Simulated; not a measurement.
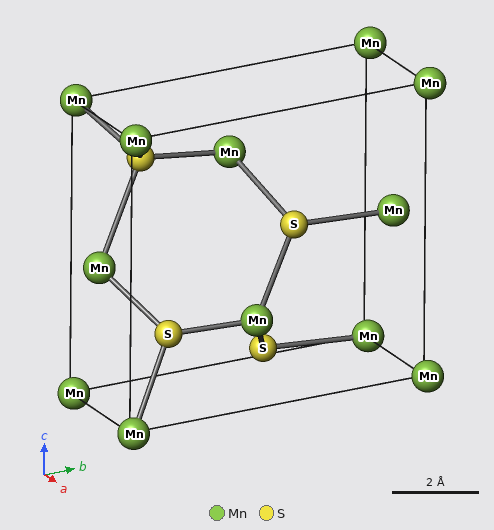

This ball-and-stick model is shown slightly off an axis. The lines enclose the cell (the run's own, in a reduced setting); boundary atoms appear with their images.

```cif
data_structure
_symmetry_space_group_name_H-M 'P 1'
_symmetry_Int_Tables_number 1
_cell_length_a 4.1121
_cell_length_b 7.0164
_cell_length_c 7.1137
_cell_angle_alpha 79.162
_cell_angle_beta 88.739
_cell_angle_gamma 74.032
_cell_volume 193.71
loop_
_atom_site_label
_atom_site_type_symbol
_atom_site_fract_x
_atom_site_fract_y
_atom_site_fract_z
_atom_site_occupancy
Mn1 Mn 0.01029 0.01100 0.99694 1
Mn2 Mn 0.55455 0.98308 0.50558 1
Mn3 Mn 0.77233 0.47624 0.25939 1
Mn4 Mn 0.24708 0.48607 0.76106 1
S1 S 0.41420 0.14946 0.83020 1
S2 S 0.83557 0.16269 0.28353 1
S3 S 0.15243 0.62515 0.05098 1
S4 S 0.71435 0.61247 0.55207 1
```

The calculation used an electronic-structure code, DFT, PAW plane waves, r2SCAN, with plane-wave cutoff 500 eV, k-points about 0.32 Å⁻¹ apart, Fermi-Dirac smearing of 0.11 eV, collinear spins.

> How large are the site moments, and how do they order?

In the lowest state found: antiferromagnetic (within this cell). Site moments: 2 Mn +4.2 μB and 2 Mn −3.9 to −4.1 μB. The net spin moment of the whole cell is 0.0 μB, including what lies between the atoms and on sites without an arrow.

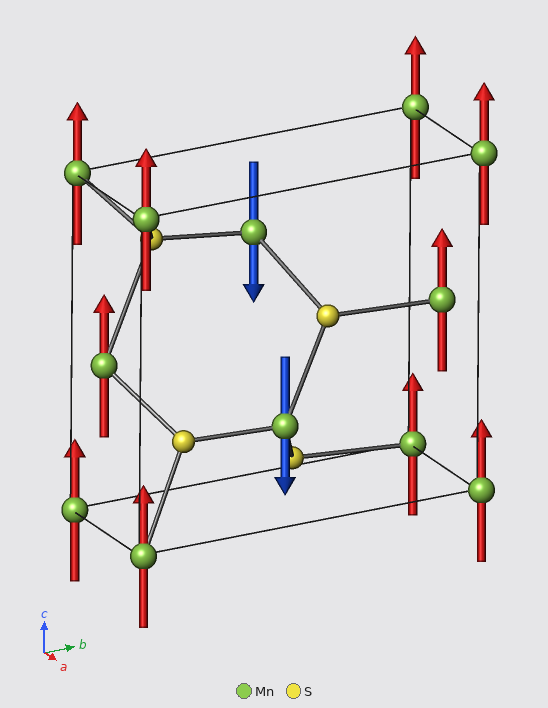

Arrows are the site magnetic moments above 0.25 μB (those induced on non-metal atoms are left out); longer means larger, and red and blue are up and down (without spin-orbit coupling the axis itself is arbitrary).

Provenance: a known structure type with the cell strained and the atoms shaken on purpose; not relaxed. The program was used for an electronic-structure calculation on it.

At this level of theory the cell isn't at rest (force components up to 1.9 eV/Å), so its distances can differ from those at equilibrium, the more so the softer the solid, and its magnetic state may change on relaxation.

The run behind this (8 atoms in its input) took 5 min of wall time on one thread (processor not recorded). The program was a development build.
